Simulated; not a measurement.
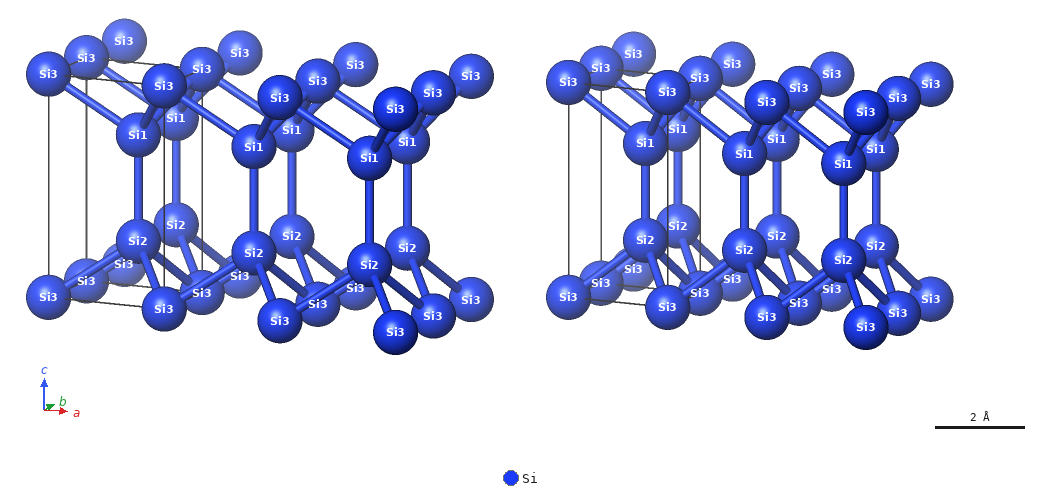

Two geometries of solid Si (a generated structure, set up in P-6m2) (coarse preliminary run), drawn at one scale. One is the start of a relaxation, the other its converged end. The picture is a ball-and-stick view of the cell of the calculation, repeated 3 × 2 × 1 with one cell outlined, seen slightly off an axis.

Computed with DFT PBE, scalar-relativistic, plane waves, PAW. (plane-wave cutoff 420 eV; k-point mesh 6 × 6 × 4; occupations gaussian; smearing width 0.1 eV; no spin polarisation; cell and atoms relaxed; force threshold 0.04 eV/Å; at most 70 steps)

Question: Which geometry has the lower energy?

Answer: The left one is the relaxed one. Over 5 accepted moves (7 points after the start) the energy falls by 1.860 eV per cell of the calculation. Largest force component: 1.6 eV/Å at the start, 0.029 eV/Å at the end. The pressure goes from 48.61 to 0.33 GPa. The line search rejected the trial step at point 4 of the run, counted from 0. The SCF was repeated once at an unchanged geometry on a basis and grid sized afresh for the cell, which shifted the energy by 24.1 meV per cell of the calculation at most. The largest moves relative to the cell, 0.066 Å, are those of Si1 and Si2. Si1 goes along +c. The volume changes by +41.4 %, with a = b 3.083 → 3.597 Å (+16.7 %), c 4.859 → 5.046 Å (+3.8 %). Near-neighbour distances that change, for instance: Si1–Si1 3.083 → 3.597 Å, Si1–Si3 2.226 → 2.461 Å, Si1–Si2 2.186 → 2.403 Å. Among the angles between lasting bonds that change: Si1–Si3–Si2 73.8° → 64.9°, Si3–Si2–Si3 87.7° → 93.9°, Si1–Si2–Si3 126.9° → 122.5°. The space group stays P-6m2 (No. 187).

Timing: the PBE cell relaxation behind this (3 atoms in its input) took 10 s on one thread of Arm Neoverse V1, with a peak memory of 0.29 GiB. Command: `dft run input.yaml --threads 1 --pin off --max-ram 2560MiB --backend cpu --events-out ev --progress --plain --runs-dir out`. The host was shared with other jobs. The program was a development build.
